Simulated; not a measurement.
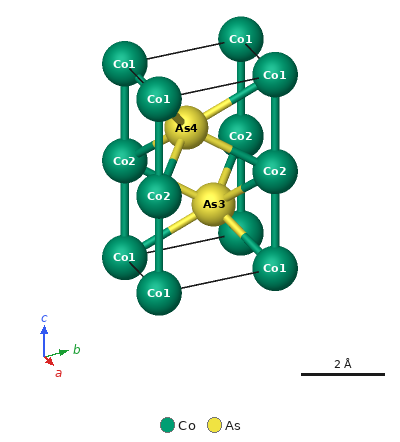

Fig. 1: The input geometry of run 1 (ball-and-stick view of the cell of the calculation, set on other vectors, seen slightly off an axis; atoms are numbered from 1 in the order of the input). Near neighbours in the crystal (not all of them lie inside the picture): Co has 6 As at 2.50 Å and 2 Co at 2.40 Å; As has 6 Co at 2.50 Å.

## What a change does: geometry relaxation on CoAs

System: CoAs (P6₃/mmc, 4 atoms in the cell).
Method of run 1: DFT with r2SCAN, PAW plane waves, no spin polarisation.

The structure is a generated one, with these elements put on the sites of a known structure type; it need not be a known phase. Text and figures count atoms from 1; the logs count them from 0 in places.

**The input, run 1**
```yaml
crystal:
  lattice:
    - [1.899455, 3.289949, 0.0]
    - [-1.899455, 3.289949, 0.0]
    - [0.0, 0.0, 4.8001]
  atoms:
    - { symbol: Co, position: [0.0, 0.0, 0.0] }
    - { symbol: Co, position: [0.0, 0.0, 0.5] }
    - { symbol: As, position: [0.33333, 0.33334, 0.25] }
    - { symbol: As, position: [0.66666, 0.66667, 0.75] }
  symmetry: { tolerance: 0.0003 }
kpoints:
  mp_grid: { grid: [6, 6, 4], shift: [0, 0, 0] }
magnetization:
  spin_polarized: false
scf:
  occupations: { method: gaussian, width: 0.0417 }
hamiltonian:
  pseudopotentials: { kind: paw }
  xc: r2scan
basis:
  ecutwfc: 500
output:
  forces: true
  stress: true
  eigenvalues: true
relax:
  max_steps: 40
  cell: {}
```

Command:
```bash
dft run input.yaml --threads 1 --pin off --max-ram 2560MiB --backend cpu --events-out ev --progress --plain --runs-dir out
```

Hardware: 1 thread of Arm Neoverse V2, 24 GiB of memory available, shared host.

**Output, shortened to warnings, some set-up lines, iterations and results (run 1)**
```
Warning: the atoms were moved onto the symmetric positions of the space group found under crystal.symmetry.tolerance 3.0e-4 (fractional; no operation is sought that the atoms, as they stand in a round, miss by more than twice it, and no atom is moved by as much as it), and the run uses the moved positions. Before a round's move an operation carried an atom to 2.85e-5 Å from where it should land, …
Basis set: ecut = 500 eV, 1505 PW (Γ), exchange–correlation on 120×120×144 points (64 copies of the dense FFT grid, shifted against one another)
Symmetry: 24 space group operations
k-points: 21 of 144
Initial density: superposition of atomic densities (neutral atoms: chi_scale 0, normalization atom), corrected by the library's trained network
[...]
SCF iter   1: F=—  HF=-19992.206661 eV  |F-HF|=—  |Δ(HF+E_count)|=         —  Δρ=1.46e-2  dr2=6.38e-2  dr2_τ=8.20e-2  ethr=1.77e-3  ⟨swp⟩=6.1  Hψ=2884  notcnv=0  defer=1
SCF iter   2: F=—  HF=-19992.356811 eV  |F-HF|=—  |Δ(HF+E_count)|=   1.50e-1  Δρ=8.55e-3  dr2=4.01e-2  dr2_τ=1.23e-3  ethr=9.97e-5  ⟨swp⟩=2.3  Hψ=1606  notcnv=0  defer=42
SCF iter   3: F=—  HF=-19992.353515 eV  |F-HF|=—  |Δ(HF+E_count)|=   3.30e-3  Δρ=4.91e-3  dr2=7.68e-3  dr2_τ=4.16e-4  ethr=6.26e-5  ⟨swp⟩=2.0  Hψ=1386  notcnv=0  defer=42
SCF iter   4: F=—  HF=-19992.351424 eV  |F-HF|=—  |Δ(HF+E_count)|=   2.09e-3  Δρ=4.37e-4  dr2=5.52e-5  dr2_τ=7.13e-6  ethr=1.20e-5  ⟨swp⟩=2.0  Hψ=1386  notcnv=0  defer=42
SCF iter   5: F=—  HF=-19992.351482 eV  |F-HF|=—  |Δ(HF+E_count)|=   5.85e-5  Δρ=6.69e-4  dr2=1.68e-4  dr2_τ=8.15e-7  ethr=8.62e-8  ⟨swp⟩=2.0  Hψ=1409  notcnv=0  defer=42
[... 68 lines ...]
SCF iter   4: F=—  HF=-19992.914269 eV  |F-HF|=—  |Δ(HF+E_count)|=  2.55e-11  Δρ=5.39e-7  dr2=1.58e-10  dr2_τ=1.49e-12  ethr=1.00e-12  ⟨swp⟩=1.0  Hψ=819  notcnv=0
SCF iter   5: F=—  HF=-19992.914269 eV  |F-HF|=—  |Δ(HF+E_count)|=  7.28e-12  Δρ=4.14e-7  dr2=8.26e-11  dr2_τ=1.22e-12  ethr=1.00e-12  ⟨swp⟩=1.0  Hψ=819  notcnv=0
SCF iter   6: F=-19992.914269 eV  HF=-19992.914269 eV  |F-HF|=3.64e-12  |Δ(HF+E_count)|=  3.64e-12  Δρ=1.15e-7  dr2=4.01e-12  dr2_τ=5.12e-14  ethr=1.00e-12  ⟨swp⟩=3.1  …
SCF 8 converged in 6 iterations: F = -19992.914269 eV  dr2 = 4.01e-12
relax step   8: F+E_penalty+E_count = -19992.91426937 eV  Δ(F+E_penalty+E_count) = +3.158e-6 eV  max|allowed force component| = 8.095e-18 eV/Å  Δτ_max = 0.0000 Å  P = -0.001 …
basis re-selected at this cell: Δ(F+E_penalty+E_count) = +3.158e-6 eV, ΔP = -0.000 GPa vs the last step (what re-selecting the basis moved, of the pressure what is left beyond the Pulay correction that the steps carried, after the strain that the cell walked since its last selection, with what the …
SCF converged after 6 iterations
Free energy (F): -19992.914269 eV
Harris-Foulkes:  -19992.914269 eV  (|F-HF|=3.64e-12)
Internal energy: -19992.909342 eV  (E = F + TS)
E sigma→0 (E₀):  -19992.911806 eV
Entropy (-TS):   -0.004927 eV (-1.232 meV/atom)
Fermi energy:    16.549155 eV
--- Per-component energies (eV) ---
  E_band       = -915.246174
  E_kinetic    = 1124.778203
  E_local      = -9079.408664  (includes V_loc(G=0)·N_el)
  E_nonlocal   = -414.943500
  E_hartree    = 4320.860860
  E_xc         = -465.652568
  E_vxc        = -631.910869  (∫ρ·V_xc dr)
  E_paw        = -6753.538284  (= ΣΔE_a)
  E_vpaw       = -593.961987  (= ΣTr[D̂ρ^β])
  E_aug_tail   = 0.000055  (compensation charges beyond the density's cutoff)
  E_vtau       = 38.478747  (kinetic-family band-sum trace: ∫τ·v_τ [+ j·A + Jᵃ·Aᵃ] dr)
  E_ewald      = -8721.500215
  E_core_change = -3.505228  (= ΣΔE_core)
  E_smearing   = -0.004927  (= −TS)
  E_closure    = -0.000000  (closes the sum)
  Σ components = -19992.914269   (vs F -19992.914269, Δ=0.00e0)
--- Forces (eV/Å), atoms counted from 1 ---
  atom   1  Co     0.00000000    -0.00000000     0.00000000
  atom   2  Co    -0.00000000    -0.00000000    -0.00000000
  atom   3  As    -0.00000000    -0.00000000    -0.00000000
  atom   4  As     0.00000000     0.00000000     0.00000000
  max |Σ_I F_I| component: 1.16e-18 eV/Å
--- Stress (GPa, compression-positive) ---
       -0.001140       0.000000      -0.000000
        0.000000      -0.001140       0.000000
       -0.000000       0.000000      -0.001204
  P = ⅓ Tr σ = -0.0012 GPa (-0.012 kbar)
--- Relaxed structure (6 steps of the walk, 6 accepted, 2 SCFs on fresh bases) ---
  F+E_penalty+E_count = -19992.91426937 eV   max|allowed force component| = 8.095e-18 eV/Å   (the final SCF, on the basis selected at the relaxed cell)
  cell:  # Å, volume = 53.8052 Å³
    - [1.7618931723753781, 3.051688492062865, -1.8290695395809334e-18]
    - [-1.7618931723753781, 3.051688492062865, -1.829069539580935e-18]
[...]
```

The input of run 2 differs as follows (lines with − go, lines with + come):
```diff
+  dispersion: d3bj
+  xc_grid: 2
+  write_density: true
+  write_potential: true
+  elf: true
+  volumetric_format: npy
```

How does run 2 compare with run 1?

The total energies belong to different models, so their difference says nothing on which is more stable or more accurate. The volume per atom goes from 13.45 to 13.24 Å³. The SCF takes 60 iterations over all geometry steps against 62.

**Output, shortened to warnings, some set-up lines, iterations and results (run 2)**
```
Warning: the atoms were moved onto the symmetric positions of the space group found under crystal.symmetry.tolerance 3.0e-4 (fractional; no operation is sought that the atoms, as they stand in a round, miss by more than twice it, and no atom is moved by as much as it), and the run uses the moved positions. Before a round's move an operation carried an atom to 2.85e-5 Å from where it should land, …
Warning: the engine holds no damping parameters fitted to this dispersion correction and functional, so the run takes those fitted to r2scan beside the three-body term, which d3bj leaves out (hamiltonian.dispersion, under Limitations)
Basis set: ecut = 500 eV, 1505 PW (Γ), exchange–correlation on 60×60×72 points (8 copies of the dense FFT grid, shifted against one another)
Symmetry: 24 space group operations
k-points: 21 of 144
Initial density: superposition of atomic densities (neutral atoms: chi_scale 0, normalization atom), corrected by the library's trained network
[...]
SCF iter   1: F=—  HF=-19993.028018 eV  |F-HF|=—  |Δ(HF+E_count)|=         —  Δρ=1.46e-2  dr2=6.38e-2  dr2_τ=8.20e-2  ethr=1.77e-3  ⟨swp⟩=6.1  Hψ=2884  notcnv=0  defer=1
SCF iter   2: F=—  HF=-19993.178163 eV  |F-HF|=—  |Δ(HF+E_count)|=   1.50e-1  Δρ=8.55e-3  dr2=4.01e-2  dr2_τ=1.23e-3  ethr=9.97e-5  ⟨swp⟩=2.3  Hψ=1606  notcnv=0  defer=42
SCF iter   3: F=—  HF=-19993.174859 eV  |F-HF|=—  |Δ(HF+E_count)|=   3.30e-3  Δρ=4.91e-3  dr2=7.68e-3  dr2_τ=4.16e-4  ethr=6.26e-5  ⟨swp⟩=2.0  Hψ=1386  notcnv=0  defer=42
SCF iter   4: F=—  HF=-19993.172770 eV  |F-HF|=—  |Δ(HF+E_count)|=   2.09e-3  Δρ=4.37e-4  dr2=5.52e-5  dr2_τ=7.13e-6  ethr=1.20e-5  ⟨swp⟩=2.0  Hψ=1386  notcnv=0  defer=42
SCF iter   5: F=—  HF=-19993.172838 eV  |F-HF|=—  |Δ(HF+E_count)|=   6.80e-5  Δρ=6.69e-4  dr2=1.68e-4  dr2_τ=8.15e-7  ethr=8.63e-8  ⟨swp⟩=2.0  Hψ=1409  notcnv=0  defer=42
[... 66 lines ...]
SCF iter   3: F=—  HF=-19993.839115 eV  |F-HF|=—  |Δ(HF+E_count)|=  2.44e-10  Δρ=6.73e-7  dr2=2.92e-10  dr2_τ=6.69e-12  ethr=3.68e-12  ⟨swp⟩=2.0  Hψ=964  notcnv=0
SCF iter   4: F=—  HF=-19993.839115 eV  |F-HF|=—  |Δ(HF+E_count)|=  2.18e-11  Δρ=6.97e-7  dr2=2.49e-10  dr2_τ=1.34e-12  ethr=1.00e-12  ⟨swp⟩=1.0  Hψ=820  notcnv=0
SCF iter   5: F=-19993.839115 eV  HF=-19993.839115 eV  |F-HF|=1.82e-11  |Δ(HF+E_count)|=  3.64e-12  Δρ=2.57e-7  dr2=3.18e-11  dr2_τ=1.86e-12  ethr=1.00e-12  ⟨swp⟩=4.7  …
SCF 8 converged in 5 iterations: F = -19993.839115 eV  dr2 = 3.18e-11
relax step   8: F+E_penalty+E_count = -19993.83911515 eV  Δ(F+E_penalty+E_count) = +1.445e-6 eV  max|allowed force component| = 6.361e-18 eV/Å  Δτ_max = 0.0000 Å  P = -0.002 …
basis re-selected at this cell: Δ(F+E_penalty+E_count) = +1.445e-6 eV, ΔP = -0.000 GPa vs the last step (what re-selecting the basis moved, of the pressure what is left beyond the Pulay correction that the steps carried, after the strain that the cell walked since its last selection, with what the …
SCF converged after 5 iterations
Free energy (F): -19993.839115 eV
Harris-Foulkes:  -19993.839115 eV  (|F-HF|=1.82e-11)
Internal energy: -19993.834327 eV  (E = F + TS)
E sigma→0 (E₀):  -19993.836721 eV
Entropy (-TS):   -0.004789 eV (-1.197 meV/atom)
Fermi energy:    16.898112 eV
--- Per-component energies (eV) ---
  E_band       = -895.818344
  E_kinetic    = 1126.546950
  E_local      = -9007.002992  (includes V_loc(G=0)·N_el)
  E_nonlocal   = -414.809383
  E_hartree    = 4294.196884
  E_xc         = -466.336193
  E_vxc        = -632.952023  (∫ρ·V_xc dr)
  E_paw        = -6753.855962  (= ΣΔE_a)
  E_vpaw       = -594.549000  (= ΣTr[D̂ρ^β])
  E_aug_tail   = 0.000057  (compensation charges beyond the density's cutoff)
  E_vtau       = 38.554807  (kinetic-family band-sum trace: ∫τ·v_τ [+ j·A + Jᵃ·Aᵃ] dr)
  E_ewald      = -8768.136124
  E_disp       = -0.932335  (pairwise vdW)
  E_core_change = -3.505228  (= ΣΔE_core)
  E_smearing   = -0.004789  (= −TS)
  E_closure    = 0.000000  (closes the sum)
  Σ components = -19993.839115   (vs F -19993.839115, Δ=0.00e0)
--- Forces (eV/Å), atoms counted from 1 ---
  atom   1  Co    -0.00000000     0.00000000     0.00000000
  atom   2  Co     0.00000000     0.00000000    -0.00000000
  atom   3  As     0.00000000    -0.00000000    -0.00000000
  atom   4  As    -0.00000000     0.00000000     0.00000000
  max |Σ_I F_I| component: 1.26e-29 eV/Å
--- Stress (GPa, compression-positive) ---
       -0.001409       0.000000      -0.000000
        0.000000      -0.001409       0.000000
       -0.000000       0.000000      -0.002191
  P = ⅓ Tr σ = -0.0017 GPa (-0.017 kbar)
--- Relaxed structure (6 steps of the walk, 6 accepted, 2 SCFs on fresh bases) ---
  F+E_penalty+E_count = -19993.83911515 eV   max|allowed force component| = 6.361e-18 eV/Å   (the final SCF, on the basis selected at the relaxed cell)
  cell:  # Å, volume = 52.9520 Å³
    - [1.7524505468562392, 3.0353333849068695, -2.463147571529942e-18]
    - [-1.7524505468562392, 3.0353333849068695, -2.4631475715299436e-18]
[...]
```

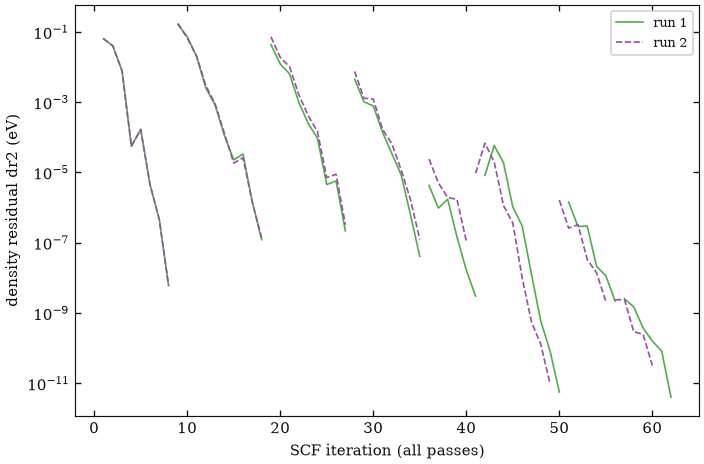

Fig. 2: Convergence of the two runs: density residual dr2 against the SCF iteration. A break in a curve parts two SCF passes. Run 1 takes 62 iterations in all, and run 2 takes 60.

**The two runs side by side**

| quantity | run 1 | run 2 |
| --- | --- | --- |
| outcome | converged | converged |
| free energy per atom (eV) | −4998.2286 | −4998.4598 |
| energy per atom, smearing taken to zero (eV) | −4998.2280 | −4998.4592 |
| pressure (GPa) | 0.00 | 0.00 |
| volume per atom (Å³) | 13.45 | 13.24 |
| largest force (eV/Å) | 0.000 | 0.000 |
| SCF iterations | 62 | 60 |
| irreducible k-points | 21 | 21 |
| wall time (shared host) | 48 s | 47 s |

For both runs: The run has no spin polarisation, so a magnetic state may lie lower. For run 1: Warnings: the structure was made exactly symmetric. For run 2: Warnings: the structure was made exactly symmetric; the dispersion correction has no parameters fitted for this combination and takes those fitted for r2SCAN with other terms.
